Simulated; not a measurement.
Be₂Fe

```
Be Fe
1.0
     3.54862    0.00000    0.00000
    -1.77431    3.07319    0.00000
     0.00000    0.00000    2.38851
Be Fe
2 1
Direct
  0.33333 0.66667 0.50000
  0.66667 0.33333 0.50000
  0.00000 0.00000 0.00000
```

Space group P6/mmm; a generated structure, not necessarily the stable one; spin-polarised.

Method: DFT PBE, scalar-relativistic, plane waves, PAW.

In a PAW calculation such maps are meaningful between the atoms, not at the nuclei.

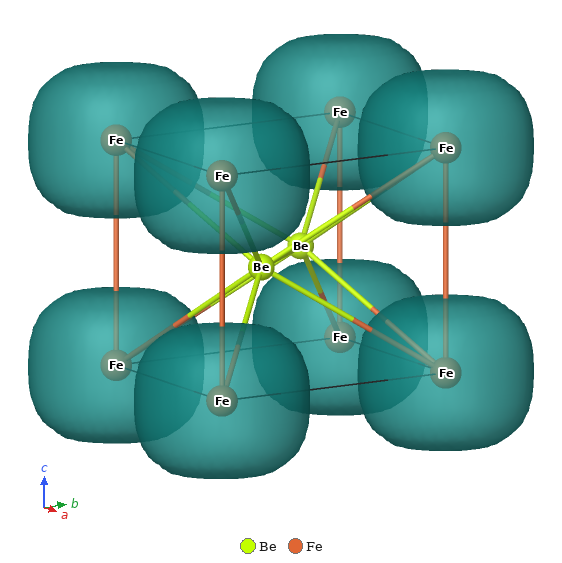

Figure 1. Isosurfaces of the magnetisation density (up minus down) at +0.05 (teal) and −0.05 e/Å³ (pink), seen slightly off an axis. Sticks mark near contacts.

### Describe the spin distribution.

The spin density sits on Fe: +1.3 μB in one cell of 3 atoms: parallel moments, as they must be, since the calculation's own cell holds one magnetic site. The cell of the calculation (3 atoms) carries 1.1 μB of net spin moment. Only one sign reaches the isovalue.

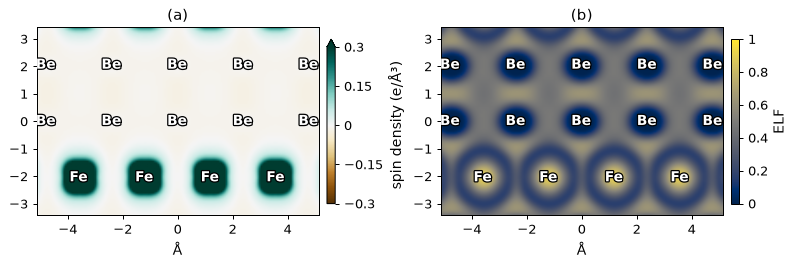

Figure 2. (a) magnetisation density (up minus down); (b) ELF on the (110) plane of the conventional cell.

### What does the map show?

The plane passes through Be and Fe nuclei.
Be–Be (2.05 Å): the ELF peaks at about 0.65 between the atoms.
Be–Fe (2.37 Å): the ELF is about 0.30 at the midpoint.
Fe–Fe (2.39 Å): the ELF is about 0.30 at the midpoint.
The features right at Fe lie inside the PAW spheres, where the map follows smoothed inner orbitals and isn't to be read closely.

### Does the calculation make it a metal, or give it a gap?

It has no gap at the Fermi level in this calculation.

Run time: the PBE cell relaxation behind this (3 atoms in its input) took 42 s on one thread of Arm Neoverse V1, with a peak memory of 0.4 GiB. The command was `dft run input.yaml --threads 1 --pin off --max-ram 2560MiB --backend cpu --events-out ev --progress --plain --runs-dir out`. The host was shared, and the program was a development build.
